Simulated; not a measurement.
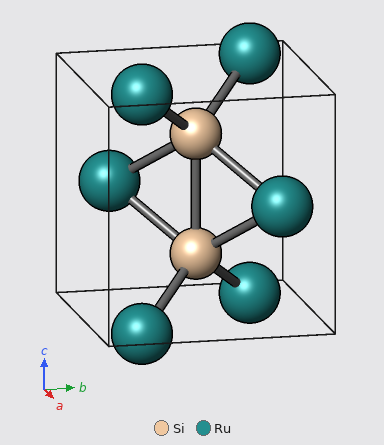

A ball-and-stick rendering, viewed slightly off an axis. One conventional unit cell is framed, with atoms on its boundary repeated. Cell: a = 4.48 Å, b = 4.48 Å, c = 4.75 Å, α = 90.00°, β = 90.00°, γ = 90.00°.

Origin of the cell: a random cell made by a generator, so it need not be a real form of the compound. Earlier steps of the study may have refined or changed the cell and positions. The program was used for an electronic-structure calculation on it.

Q: Notes on the structure:

A: Composition: SiRu$_{2}$. Its lattice is primitive tetragonal, its space group P4_2/mcm (No. 132). Content of the cell: 2 Si, 4 Ru (Z = 2). Every Si atom has four Ru and two Si (about 2.3 Å to Ru, 2.4 Å to Si) as neighbours. About every Ru there are two Si and one Ru (about 2.3 Å to Si, 2.4 Å to Ru). Some metal-metal contacts may not be counted. The bonds build a three-dimensional framework.

The calculation used DFT PBE, scalar-relativistic, plane waves, PAW, with a kinetic-energy cutoff of 420 eV, an 8×8×8 mesh of k-points, Gaussian smearing of 0.1 eV, no spin polarisation.

Q: Metal or not?

A: No gap: in this calculation bands cross the Fermi level.

Q: How are the electrons shared out in a Bader analysis?

A: Si +1.27 e; Ru -0.64 e.

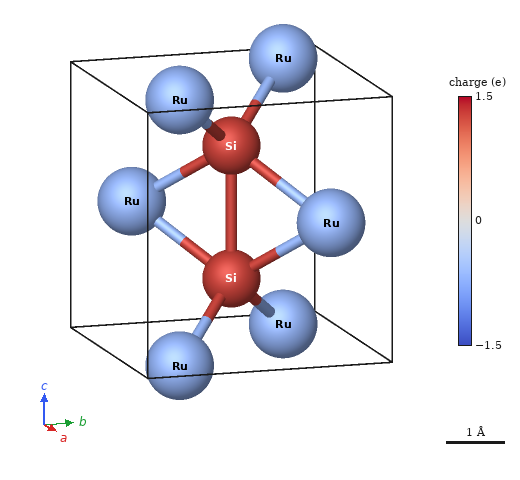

The atoms coloured by those charges. The run's cell of 6 atoms is drawn.

Q: Do the forces and the stress vanish for this geometry?

A: Yes. All forces vanish to within 0.01 eV/Å. The pressure is 0.0 GPa, close to zero.

The PBE single point behind this (6 atoms in its input) took 92 s (wall time) on one thread of Intel Xeon Platinum 8488C (Sapphire Rapids), with a peak memory of 0.66 GiB. Launch command: `dft run input.yaml --threads 1 --pin off --max-ram 2560MiB --backend cpu --events-out ev --progress --plain --runs-dir out`. The host was shared, and the program was a development build.
